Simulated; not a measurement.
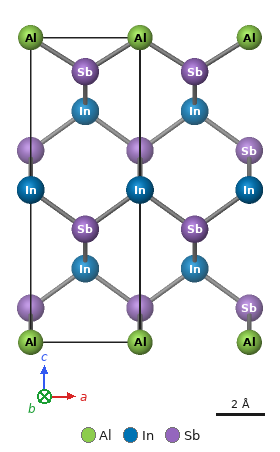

A crystal of AlIn₃Sb₄ (a generated structure, set up in P-4m2), before the relaxation. The picture is a ball-and-stick view of the cell of the calculation, repeated 2 × 1 × 1 with one cell outlined, seen along the b axis.

All numbers below come from an electronic-structure code, DFT PBE, scalar-relativistic, plane waves, PAW.

Input file:
```yaml
crystal:
  lattice:
    - [4.6381236624, 0.0, 0.0]
    - [0.0, 4.6381236624, 0.0]
    - [0.0, 0.0, 12.9296364013]
  atoms:
    - { symbol: Al, position: [0.0, 0.0, 0.0] }
    - { symbol: In, position: [0.5, 0.5, 0.7580272385] }
    - { symbol: In, position: [0.0, 0.0, 0.5] }
    - { symbol: In, position: [0.5, 0.5, 0.2419727615] }
    - { symbol: Sb, position: [0.5, 0.0, 0.8879620394] }
    - { symbol: Sb, position: [0.0, 0.5, 0.6289671103] }
    - { symbol: Sb, position: [0.5, 0.0, 0.3710328897] }
    - { symbol: Sb, position: [0.0, 0.5, 0.1120379606] }
basis:
  ecutwfc: 420
kpoints:
  mp_grid: { grid: [8, 8, 4] }
hamiltonian:
  xc: pbe
scf:
  occupations: { method: gaussian, width: 0.1 }
output:
  forces: true
  stress: true
  eigenvalues: true
  write_density: true
  write_potential: true
  elf: true
  volumetric_format: npy
relax:
  adjacent_minimum: "off"
  f_tol: 0.01
  max_steps: 80
  cell: { stress_tol: 0.05 }
```

Command:
```bash
dft run input.yaml --threads 1 --pin off --max-ram 2560MiB --backend cpu --events-out ev --progress --plain --runs-dir out
```

> What does the optimiser find from here?

Over 3 accepted moves (4 points after the start) the energy falls by 0.6 meV per atom. Largest force component: 0.013 eV/Å at the start, 0.00051 eV/Å at the end. Pressure: 0.02 GPa at the start and 0.00 GPa at the end. At 1 point the geometry stayed and the basis and grid were re-selected for the new cell (energy shift of less than 0.05 meV per atom at most each time). The largest moves relative to the cell, 0.005 Å, are those of Sb5 and Sb8. Sb8 goes along +c. By element the largest moves are Sb 0.005 Å, In 0.004 Å. Al stays in place. The volume changes by +0.1 %, with a = b 4.638 → 4.614 Å (−0.5 %), c 12.930 → 13.074 Å (+1.1 %). The space group stays P-4m2 (No. 115). The run took 11 min on 1 thread of Intel(R) Xeon(R) Processor @ 2.50GHz (Skylake/Cascade Lake), with other jobs on the host, peak memory 0.86 GiB.

Final geometry:

```xyz
8
Lattice="4.6140 0.0000 0.0000 0.0000 4.6140 0.0000 0.0000 0.0000 13.0737" Properties=species:S:1:pos:R:3 pbc="T T T"
Al    4.6140    4.6140    0.0000
In    2.3070    2.3070    9.9058
In    4.6140    4.6140    6.5368
In    2.3070    2.3070    3.1678
Sb    2.3070    4.6140   11.6039
Sb    4.6140    2.3070    8.2221
Sb    2.3070    4.6140    4.8516
Sb    4.6140    2.3070    1.4698
```

After the run, drawn alike:

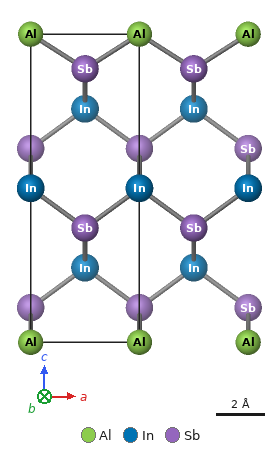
